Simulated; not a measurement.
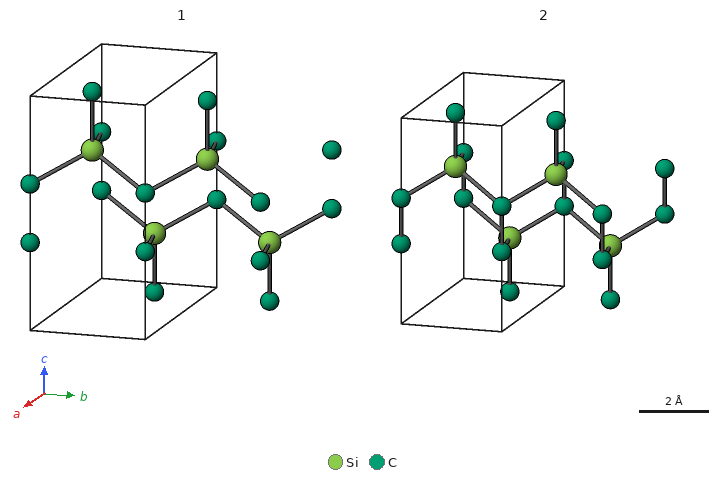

Two geometries of a crystal of SiC2 (a generated structure, set up in P-3m1) (coarse preliminary run), drawn at one scale. One is the start of a relaxation, the other its converged end. The picture is a ball-and-stick view of the cell of the calculation, repeated 1 × 2 × 1 with one cell outlined, seen from a free direction.

Method: DFT PBE, scalar-relativistic, plane waves, PAW. Settings: plane-wave cutoff 420 eV; k-point mesh 6 × 6 × 2; occupations gaussian; smearing width 0.1 eV; no spin polarisation; cell and atoms relaxed; force threshold 0.04 eV/Å; at most 70 steps.

Which of the two is the end point?

Answer. Structure 2 is the relaxed one. The energy falls by 841 meV per atom in 6 accepted moves (7 points after the start). The largest force component goes from 0.69 to 0.0056 eV/Å. Pressure: −40.42 GPa at the start and −0.31 GPa at the end. The SCF was repeated once at an unchanged geometry on a basis and grid sized afresh for the cell, which shifted the energy by 2.0 meV per atom at most. The largest moves relative to the cell, 0.11 Å, are those of C atoms. Largest moves by element: C 0.11 Å, Si 0.03 Å. Cell: a = b 3.376 → 2.950 Å (−12.6 %), c 8.270 → 7.263 Å (−12.2 %). Volume −33.0 %. Some distances before and after: C–C 2.068 → 1.603 Å, Si–Si 3.376 → 2.950 Å, C–C 2.068 → 1.776 Å, C–Si 2.068 → 1.833 Å. New near contacts form: C–C (2.07 → 1.60 Å). Among the angles between lasting bonds that change: C–Si–C 109.5° → 107.1°, Si–C–Si 109.5° → 107.1°, C–Si–C 109.5° → 111.7°. The space group stays P-3m1 (No. 164).

Time and hardware: the PBE cell relaxation behind this (6 atoms in its input) took 6.7 s of wall time on one thread of Intel Xeon 6975P-C (Granite Rapids), with a peak memory of 0.36 GiB. The command was `dft run input.yaml --threads 1 --pin off --max-ram 2560MiB --backend cpu --events-out ev --progress --plain --runs-dir out`. The host was shared, so the time is rough. The program was a development build.
